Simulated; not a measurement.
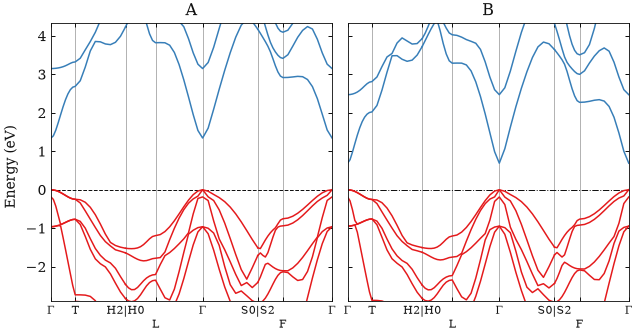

Band structures of two compounds with space group R3m and 4 atoms in the cell that differ in one element, each in its own cell. Zero is the valence-band top, or the Fermi level for a metal. DFT, PBE, plane waves, PAW, no spin polarisation.

Q: Which panel is which compound? They are ZnCdS₂ and ZnCdSe₂.

A: A is ZnCdS₂; B is ZnCdSe₂. Gaps along the path: ZnCdS₂ 1.34 eV (direct), at 22.4 Å³ per atom; ZnCdSe₂ 0.69 eV (direct), at 25.7 Å³ per atom. Going from S to the heavier Se narrows the gap by 0.65 eV.

Run times: of two timed runs behind this (PBE band structure), the shorter took 24 s of wall time and the longer 37 s, on 2 threads of Arm Neoverse N1 (where recorded). Some shared hosts; development build.
